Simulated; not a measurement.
# Single-point calculation, with input and output: Sr$_{27}$Ti$_{27}$O$_{80}$ (charge +2) (part 2 of 2)

Continued. System: Sr$_{27}$Ti$_{27}$O$_{80}$ (defect cell, 134 atoms in the cell, total charge +2). Method: DFT, HSE06, PAW, plane waves; cutoff 420 eV, 1×1×1 k-mesh, Fermi–Dirac smearing of 0.01 eV.

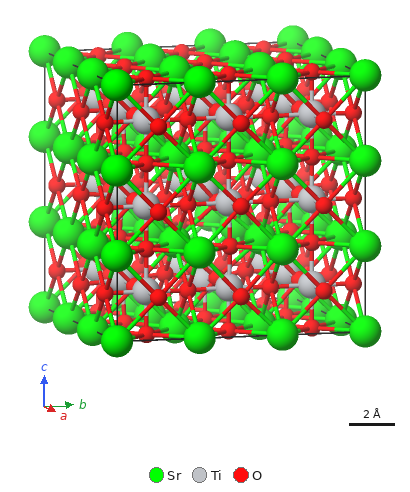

Figure 1. The input geometry (ball-and-stick view of the cell of the calculation, seen slightly off an axis).

Output, continued:
```
SCF iter   1: F=—  HF=-208872.262310 eV  |F-HF|=—  |Δ(HF+E_count)|=         —  Δρ=7.70e-5  dr2=5.28e-5  ethr=6.76e-7  ⟨swp⟩=11.0  Hψ=1551  notcnv=0
preconditioner: auto → none  [insulator: Δε(μ)=3.791 eV  Ē_g=14.378 eV  σ=0.010 eV  W_gap=1.00  n_scr=460 (ndim 8)  ℏωp=26.4 eV  f_vac=0.003  D(μ)=0.00/eV (n_scr^D=0)]
SCF iter   2: F=—  HF=-208872.262308 eV  |F-HF|=—  |Δ(HF+E_count)|=   1.70e-6  Δρ=3.31e-5  dr2=1.17e-5  ethr=2.37e-9  ⟨swp⟩=5.0  Hψ=1679  notcnv=0
SCF iter   3: F=—  HF=-208872.262335 eV  |F-HF|=—  |Δ(HF+E_count)|=   2.67e-5  Δρ=2.33e-5  dr2=1.14e-5  ethr=5.10e-10  ⟨swp⟩=8.0  Hψ=1897  notcnv=0  defer=4
SCF iter   4: F=—  HF=-208872.262334 eV  |F-HF|=—  |Δ(HF+E_count)|=   1.24e-6  Δρ=1.43e-5  dr2=5.64e-6  ethr=5.10e-10  ⟨swp⟩=5.0  Hψ=1612  notcnv=0
SCF iter   5: F=—  HF=-208872.262333 eV  |F-HF|=—  |Δ(HF+E_count)|=   1.28e-6  Δρ=2.98e-6  dr2=1.65e-7  ethr=3.36e-10  ⟨swp⟩=4.0  Hψ=1429  notcnv=0
SCF iter   6: F=—  HF=-208872.262333 eV  |F-HF|=—  |Δ(HF+E_count)|=   2.27e-7  Δρ=2.30e-6  dr2=7.90e-8  ethr=8.81e-12  ⟨swp⟩=7.0  Hψ=2069  notcnv=0  defer=6
SCF iter   7: F=—  HF=-208872.262333 eV  |F-HF|=—  |Δ(HF+E_count)|=   1.65e-8  Δρ=6.42e-7  dr2=8.49e-9  ethr=7.72e-12 (applied; sched 4.78e-12)  ⟨swp⟩=7.0  Hψ=1257  notcnv=0
SCF iter   8: F=-208872.262333 eV  HF=-208872.262333 eV  |F-HF|=2.91e-10  |Δ(HF+E_count)|=  9.31e-10  Δρ=3.28e-7  dr2=2.35e-9  ethr=1.39e-11 (applied; sched 1.00e-12)  ⟨swp⟩=2.0  Hψ=1206  notcnv=0
SCF 3 converged in 8 iterations: F = -208872.262333 eV  dr2 = 2.35e-9
  Residual-converged pass: ⟨swp⟩=3.0  Hψ=1416  notcnv=0  max |occ|·‖R‖ = 1.2e-6 eV (tolerance 1.8e-6 eV)  dr2=2.55e-9  dr2_onsite=1.34e-10  max |Δocc| = 0.0e0
hybrid outer 2: dexx = +2.810e-5 eV, tail = 1.89e-7 eV, Δε = 8.79e-3 eV (about 1.14e-4 eV left of the loop's levels), ΔF = 1.71e-2 eV/Å (tail 1.43e-3)
SCF iter   1: F=—  HF=-208872.262333 eV  |F-HF|=—  |Δ(HF+E_count)|=         —  Δρ=2.05e-6  dr2=8.25e-8  ethr=8.82e-11  ⟨swp⟩=20.0  Hψ=1891  notcnv=1
preconditioner: auto → none  [insulator: Δε(μ)=3.790 eV  Ē_g=14.377 eV  σ=0.010 eV  W_gap=1.00  n_scr=460 (ndim 8)  ℏωp=26.4 eV  f_vac=0.003  D(μ)=0.00/eV (n_scr^D=0)]
SCF iter   2: F=-208872.262333 eV  HF=-208872.262333 eV  |F-HF|=2.04e-9  |Δ(HF+E_count)|=   2.24e-8  Δρ=5.24e-7  dr2=3.52e-9  ethr=1.41e-11 (applied; sched 5.04e-12)  ⟨swp⟩=4.0  Hψ=1229  notcnv=0
SCF 4 converged in 2 iterations: F = -208872.262333 eV  dr2 = 3.52e-9
  Residual-converged pass: ⟨swp⟩=3.0  Hψ=1439  notcnv=0  max |occ|·‖R‖ = 1.5e-6 eV (tolerance 1.8e-6 eV)  dr2=3.47e-9  dr2_onsite=5.07e-10  max |Δocc| = 0.0e0
hybrid outer 3: dexx = +7.965e-9 eV, tail = 8.12e-9 eV, Δε = 8.85e-5 eV (about 2.12e-5 eV left of the loop's levels), ΔF = 3.90e-4 eV/Å (tail 4.40e-4)
NSCF: frozen V_eff on 1 k-points
hybrid SCF converged: 3 outer / 18 inner (+4 warm-up), last move |dexx| = 7.97e-9 eV, tail = 8.12e-9 eV
Stability not checked: this state was not tested for a lower state beside it, because the functional holds exact exchange (a hybrid, or Hartree-Fock), whose exchange loop this test does not read (fock_operator; see scf.lower_state_search)
Free energy (F): -208872.262333 eV
Harris-Foulkes:  -208872.262333 eV  (|F-HF|=2.04e-9)
Internal energy: -208872.262333 eV  (E = F + TS)
E sigma→0 (E₀):  -208872.262333 eV
Fermi energy:    10.841087 eV
--- Per-component energies (eV) ---
  E_band       = -7772.459673
  E_kinetic    = 28180.604507
  E_local      = -63872.369486  (includes V_loc(G=0)·N_el)
  E_nonlocal   = 9155.415525
  E_hartree    = 22342.922440
  E_xc         = -10686.324791
  E_vxc        = -12232.337531  (∫ρ·V_xc dr)
  E_exx        = -3266.753995  (= α·E_x^exact, valence–valence)
  E_paw        = -113013.440205  (= ΣΔE_a)
  E_vpaw       = -7156.309148  (= ΣTr[D̂ρ^β])
  E_aug_tail   = 0.200323  (compensation charges beyond the density's cutoff)
  E_ewald      = -77695.697106
  E_core_change = -16.819526  (= ΣΔE_core)
  E_smearing   = -0.000000  (= −TS)
  E_closure    = -0.000020  (closes the sum)
  E_deformation_potential = 41.523367  (in the stress; not in F)
  Σ components = -208872.262333   (vs F -208872.262333, Δ=-2.91e-11)
--- Forces (eV/Å), atoms counted from 1 ---
  atom   1  Sr     0.00028816     0.00203245    -0.00316364
  atom   2  Sr    -0.00027869     0.00221825    -0.00469190
  atom   3  Sr    -0.00023860     0.00143610    -0.00355575
  atom   4  Sr    -0.00185158     0.00918528    -0.00930947
  atom   5  Sr     0.00111840     0.00480836    -0.00198933
  atom   6  Sr    -0.00112163     0.00953732    -0.00004659
  atom   7  Sr    -0.00188963    -0.00493906    -0.00834835
  atom   8  Sr     0.00089503    -0.00089660    -0.00087340
  atom   9  Sr    -0.00061528    -0.00411533    -0.00023673
  atom  10  Sr     0.00542477     0.00196122    -0.00794123
  atom  11  Sr     0.00200437     0.00090930    -0.00192086
  atom  12  Sr     0.00489576     0.00405430    -0.00058916
  atom  13  Sr     0.00645894     0.00710058    -0.01112247
  atom  14  Sr    -0.01377790    -0.00777829     0.00207263
  atom  15  Sr     0.00465889     0.00655920     0.00302334
  atom  16  Sr     0.00481914    -0.00336044    -0.00835581
  atom  17  Sr    -0.00949024     0.01159977     0.00218108
  atom  18  Sr     0.00201347    -0.00389159     0.00073922
  atom  19  Sr    -0.00771114     0.00257885    -0.00916073
  atom  20  Sr    -0.00302281     0.00120988    -0.00234548
  atom  21  Sr    -0.00659743     0.00493024    -0.00046628
  atom  22  Sr    -0.00648753     0.00831655    -0.01131177
  atom  23  Sr     0.01159323    -0.01075799    -0.00009240
  atom  24  Sr    -0.00736673     0.00581922     0.00506714
  atom  25  Sr    -0.00563854    -0.00580808    -0.01142760
  atom  26  Sr     0.01004135     0.01509820    -0.00145004
  atom  27  Sr    -0.00494698    -0.00354548     0.00493565
  atom  28  Ti    -0.00963347    -0.02438114     0.01120581
  atom  29  Ti    -0.00783076    -0.02063791     0.02249149
  atom  30  Ti    -0.00701368    -0.02067201     0.01347399
  atom  31  Ti    -0.08862567    -0.00777707     0.03241124
  atom  32  Ti    -0.08858804    -0.00532585     0.03066509
  atom  33  Ti     0.05414030    -0.00715234     0.01157316
  atom  34  Ti    -0.01136282     0.01623144     0.01412791
  atom  35  Ti    -0.00761730     0.01465127     0.02517773
  atom  36  Ti    -0.00823194     0.01499106     0.01501892
  atom  37  Ti     0.01101466    -0.10158379     0.01776464
  atom  38  Ti     0.01249546    -0.09941236     0.03592260
  atom  39  Ti     0.01754180     0.03710162     0.01362187
  atom  40  Ti     0.00296172    -0.00693198    -0.24852065
  atom  41  Ti     0.01094759    -0.00513853     0.24571596
  atom  42  Ti     0.01917654    -0.01643656     0.00234490
  atom  43  Ti     0.01291449     0.09357167     0.02788949
  atom  44  Ti     0.01272755     0.09347365     0.02460712
  atom  45  Ti     0.01704171    -0.04927409     0.02556076
  atom  46  Ti     0.02414073    -0.01934550     0.01275463
  atom  47  Ti     0.02808762    -0.02231642     0.02036958
  atom  48  Ti     0.01761501    -0.01183067     0.01371298
  atom  49  Ti     0.10466068    -0.00521632     0.01113329
  atom  50  Ti     0.11093895    -0.00449064     0.03289123
  atom  51  Ti    -0.03517880    -0.00599167     0.02479408
  atom  52  Ti     0.02767732     0.01206526     0.01150252
  atom  53  Ti     0.03058889     0.01802262     0.02158010
  atom  54  Ti     0.02310134     0.00788100     0.01243815
  atom  55  O      0.00518374    -0.00733442    -0.04245991
  atom  56  O      0.00619606    -0.00987361    -0.04420950
  atom  57  O      0.00949422    -0.00548020    -0.05059934
  atom  58  O     -0.02495290    -0.00615932    -0.02952943
  atom  59  O      0.05026799    -0.00551954    -0.05867474
  atom  60  O     -0.02272782    -0.00648435    -0.08485244
  atom  61  O      0.00579341    -0.00540741    -0.04466358
  atom  62  O      0.00582637    -0.00300637    -0.04718767
  atom  63  O      0.00824990    -0.00784317    -0.05034214
  atom  64  O      0.00577841    -0.03896385    -0.02881727
  atom  65  O      0.00729817     0.03873135    -0.05636573
  atom  66  O      0.00627879    -0.04003063    -0.08490945
  atom  67  O      0.00931504    -0.00659974     0.23464581
  atom  68  O      0.00550961    -0.00312365    -0.21201160
  atom  69  O      0.00650747     0.02338311    -0.03586733
  atom  70  O      0.00628661    -0.05050932    -0.06606900
  atom  71  O      0.00757764     0.02545752    -0.08945615
  atom  72  O      0.01103738    -0.00974859    -0.04069396
  atom  73  O      0.01165368    -0.00862536    -0.04475663
  atom  74  O      0.00747996    -0.00679380    -0.04839673
  atom  75  O      0.03882437    -0.00588508    -0.03068519
  atom  76  O     -0.03895753    -0.00618329    -0.06121547
  atom  77  O      0.04214536    -0.00530926    -0.08659962
  atom  78  O      0.01016046    -0.00245821    -0.04313614
  atom  79  O      0.01222285    -0.00277023    -0.04722322
  atom  80  O      0.00790472    -0.00593159    -0.05051314
  atom  81  O     -0.02226510    -0.00902349     0.01440271
  atom  82  O     -0.02452979    -0.00983049     0.02185484
  atom  83  O     -0.02563126    -0.00884967     0.01545220
  atom  84  O     -0.01229646    -0.00585743     0.04831025
  atom  85  O     -0.03005691    -0.00549177    -0.01522650
  atom  86  O     -0.03444496    -0.00693336     0.01615315
  atom  87  O     -0.02149104    -0.00558085     0.01626297
  atom  88  O     -0.02355412    -0.00322365     0.02210555
  atom  89  O     -0.02709885    -0.00910163     0.01725162
  atom  90  O      0.00135287    -0.00263879     0.02468361
  atom  91  O     -0.00552984     0.00054048     0.00945577
  atom  92  O     -0.00974956    -0.01175240     0.02054531
  atom  93  O      0.12225166    -0.00793648    -0.06445031
  atom  94  O      0.09959550    -0.00546158     0.06443978
  atom  95  O     -0.01012751    -0.00978839     0.01840943
  atom  96  O      0.00256809    -0.01186039     0.02502485
  atom  97  O     -0.00265536    -0.01158716     0.01100532
  atom  98  O     -0.00918941    -0.00849702     0.01916673
  atom  99  O     -0.04296309    -0.00349846     0.02502791
  atom 100  O     -0.04439279     0.00530536     0.01135587
  atom 101  O     -0.04387947    -0.01555231     0.01952329
  atom 102  O     -0.13359026    -0.00746913    -0.05280641
  atom 103  O     -0.13436633    -0.00386942     0.06941933
  atom 104  O     -0.07472166    -0.01015842     0.00557895
  atom 105  O     -0.04562234    -0.01078736     0.02478212
  atom 106  O     -0.04879330    -0.01767373     0.01542037
  atom 107  O     -0.04436864    -0.00630651     0.01984340
  atom 108  O      0.00279261     0.01366299     0.01493706
  atom 109  O      0.00166565     0.01214630     0.02006359
  atom 110  O      0.01063395     0.01404392     0.01616177
  atom 111  O      0.00773497     0.03956598     0.02348295
  atom 112  O      0.01568791     0.03702906     0.01285535
  atom 113  O      0.00923566     0.03385803     0.01917218
  atom 114  O      0.00728553    -0.00789223     0.02364339
  atom 115  O      0.01482489    -0.00683160     0.00978970
  atom 116  O      0.00930180     0.00003318     0.01935429
  atom 117  O      0.00643532     0.02068471     0.04852530
  atom 118  O      0.00634557     0.01231860    -0.01524972
  atom 119  O      0.00707352     0.02583629     0.01803276
  atom 120  O      0.00156183     0.14350094    -0.05991777
  atom 121  O      0.00594303     0.12607375     0.06389962
  atom 122  O      0.01174561     0.06379433     0.01140913
  atom 123  O      0.00209539    -0.11078131    -0.05573155
  atom 124  O      0.00730812    -0.10982405     0.07541828
  atom 125  O      0.01088885    -0.00092842     0.00876149
  atom 126  O      0.00553076     0.01454377     0.01441810
  atom 127  O      0.00991042     0.01260091     0.02219647
  atom 128  O      0.01047367     0.01419367     0.01581977
  atom 129  O     -0.00062836     0.03638751     0.02719815
  atom 130  O     -0.00345508     0.03525476     0.01061663
  atom 131  O      0.01625449     0.03291799     0.01809165
  atom 132  O     -0.00023052    -0.00710444     0.02569461
  atom 133  O     -0.00434772    -0.00770573     0.01122024
  atom 134  O      0.01627885    -0.00036995     0.01990999
  max |Σ_I F_I| component: 2.47e-5 eV/Å
--- Charged-cell corrections in eV (Makov–Payne, q = +2.000 e, ε = 300.000) ---
  F (periodic)     = -208872.262333  (uncorrected; the corrections below are reported, never added to it)
  E_corr1          = +0.023331  (monopole, q²α_M/2εL)
  F Makov-Payne    = -208872.239002  (F + E_corr1; no measured alignment; for a localised charge, not one spread in a band: unchecked)
--- Band table (eV) ---
  k-point 0: bands = ["-51.7470", "-51.6623", "-51.6616", "-51.6597", "-51.6573", "-51.6501", "-51.6480", "-51.6467", "-51.6454", "-51.6443", ... 460 levels left out ..., "7.6003", "7.6193", "7.6498", "7.6909", "7.7154", "7.7200", "7.7451", "7.7606", "7.7643", "7.7719", "7.7780", "7.7894", "7.7959", "7.8445", "7.8635", "7.8750", "7.8926", "7.9124", "7.9251", "7.9385", "7.9673", "8.0470", "8.0538", "8.0611", "8.0769", "8.0799", "8.0879", "8.0996", "8.1076",
      "8.1233", "8.1447", "8.1632", "8.1758", "8.1875", "8.2072", "8.2210", "8.2322", "8.2417", "8.2454", "8.2726", "8.2838", "8.2911", "8.3028", "8.3206", "8.3239", "8.3271", "8.3515", "8.3528", "8.3593", "8.3790", "8.3887", "8.4151", "8.4217", "8.4445", "8.4507", "8.4610", "8.5116", "8.6515", "8.7167", "8.8403", "8.8503", "8.8580", "8.8716", "8.8798", "8.9024", "8.9460", "12.7361", "12.7891", "12.8020",
      "12.8210", "12.8458", "12.8589", "12.9023", "12.9172", "12.9211", "13.4073", "13.4396", "13.4973", "13.5828", "13.5956", "13.6099", "13.6176", "13.6526", "13.6616", "13.6778", "13.6940", "13.7005", "13.7088", "13.7348", "13.7377", "13.7434", "13.7712", "13.8058", "13.8768", "14.0444", "14.0501", "14.0628", "14.1090", "14.1441", "14.1524", "14.2075", "14.2145", "14.2204", "14.3086", "14.3137", "14.4138", "14.4364", "14.4386", "14.4607",
      "14.4681", "14.4706", "14.4789", "14.4855", "14.4962", "14.5031", "14.5093", "14.5156", "14.5179", "14.5264", "14.5293", "14.5352", "14.5421", "14.5500", "14.6428", "14.6554", "14.6653", "14.6768", "14.7068", "14.7157", "14.7241", "14.7375", "14.7466", "14.7591", "14.7883", "14.8051", "14.8088", "14.8189", "14.8241", "14.8389", "14.9304", "14.9545", "15.0368", "15.1018", "15.1054", "15.1290", "15.2018", "15.2124", "15.2262", "15.2532",
      "15.2993", "15.3214", "15.3277", "15.3335", "15.3370", "15.3679", "15.4324", "15.6808", "15.9096", "15.9178", "15.9426", "15.9718", "15.9962", "16.0194", "16.0595", "16.0694", "16.1799", "16.2284", "16.2678", "16.4097", "16.5224", "16.5658", "16.5821", "16.6043", "16.8956", "17.1463", "17.2218", "17.2410", "17.2616", "17.2773", "17.2862", "17.2899", "17.3010", "17.3177", "17.3289", "17.3480", "17.3887", "17.3999", "17.4036", "17.4669",
      "17.4767", "17.5170", "17.5425", "17.6252", "17.7309", "17.8239", "17.8793", "17.9241", "17.9482", "18.0116", "18.0277"]
--- Löwdin populations: 134 sites ---
  site symbol       q [e]
     0     Sr      8.2553
     1     Sr      8.2555
     2     Sr      8.2553
     3     Sr      8.2563
     4     Sr      8.2554
     5     Sr      8.2564
     6     Sr      8.2563
     7     Sr      8.2554
     8     Sr      8.2564
     9     Sr      8.2563
    10     Sr      8.2554
    11     Sr      8.2564
    12     Sr      8.2565
    13     Sr      8.2646
    14     Sr      8.2564
    15     Sr      8.2564
    16     Sr      8.2645
    17     Sr      8.2564
    18     Sr      8.2563
    19     Sr      8.2554
    20     Sr      8.2564
    21     Sr      8.2564
    22     Sr      8.2646
    23     Sr      8.2565
    24     Sr      8.2564
    25     Sr      8.2645
    26     Sr      8.2565
    27     Ti     10.6079
    28     Ti     10.6080
    29     Ti     10.6093
    30     Ti     10.5971
    31     Ti     10.5969
    32     Ti     10.6009
    33     Ti     10.6079
    34     Ti     10.6080
    35     Ti     10.6090
    36     Ti     10.5990
    37     Ti     10.5982
    38     Ti     10.6010
    39     Ti     10.6516
    40     Ti     10.6497
    41     Ti     10.6069
    42     Ti     10.5975
    43     Ti     10.5969
    44     Ti     10.6011
    45     Ti     10.6078
    46     Ti     10.6080
    47     Ti     10.6095
    48     Ti     10.5987
    49     Ti     10.5984
    50     Ti     10.6010
    51     Ti     10.6079
    52     Ti     10.6081
    53     Ti     10.6094
    54      O      6.9335
    55      O      6.9377
    56      O      6.9326
    57      O      6.9357
    58      O      6.9152
    59      O      6.9354
    60      O      6.9330
    61      O      6.9385
    62      O      6.9322
    63      O      6.9359
    64      O      6.9159
    65      O      6.9359
    66      O      6.8220
    67      O      6.8215
    68      O      6.9346
    69      O      6.9146
    70      O      6.9356
    71      O      6.9336
    72      O      6.9373
    73      O      6.9327
    74      O      6.9352
    75      O      6.9156
    76      O      6.9368
    77      O      6.9333
    78      O      6.9376
    79      O      6.9324
    80      O      6.9268
    81      O      6.9277
    82      O      6.9222
    83      O      6.9189
    84      O      6.9187
    85      O      6.9418
    86      O      6.9257
    87      O      6.9266
    88      O      6.9215
    89      O      6.9375
    90      O      6.9361
    91      O      6.9412
    92      O      6.9474
    93      O      6.9466
    94      O      6.9189
    95      O      6.9375
    96      O      6.9364
    97      O      6.9416
    98      O      6.9359
    99      O      6.9349
   100      O      6.9402
   101      O      6.9470
   102      O      6.9485
   103      O      6.9150
   104      O      6.9361
   105      O      6.9353
   106      O      6.9403
   107      O      6.9257
   108      O      6.9270
   109      O      6.9218
   110      O      6.9364
   111      O      6.9353
   112      O      6.9406
   113      O      6.9375
   114      O      6.9366
   115      O      6.9418
   116      O      6.9185
   117      O      6.9194
   118      O      6.9423
   119      O      6.9476
   120      O      6.9483
   121      O      6.9156
   122      O      6.9460
   123      O      6.9481
   124      O      6.9189
   125      O      6.9269
   126      O      6.9280
   127      O      6.9226
   128      O      6.9361
   129      O      6.9352
   130      O      6.9405
   131      O      6.9374
   132      O      6.9368
   133      O      6.9416
  spilling = 0.007680 (of n_electrons = 1072.000000)
```

Summary:

| quantity | value |
| --- | --- |
| outcome | converged |
| electrons treated | 1072 |
| free energy | −208872.2623 eV |
| Fermi energy | 10.841 eV |
| largest force (length of the vector) | 0.249 eV/Å |
| hardware | 1 × NVIDIA GB300 Max-Q, 32 threads of Arm Neoverse-V2, 180 GiB of memory available, shared host |
| wall time | 91 s (CPU time 7.3 min) |
| peak memory | 7 GiB |

Remarks:

The k-point mesh may be coarse for a cell of this size, so the results may not be converged.
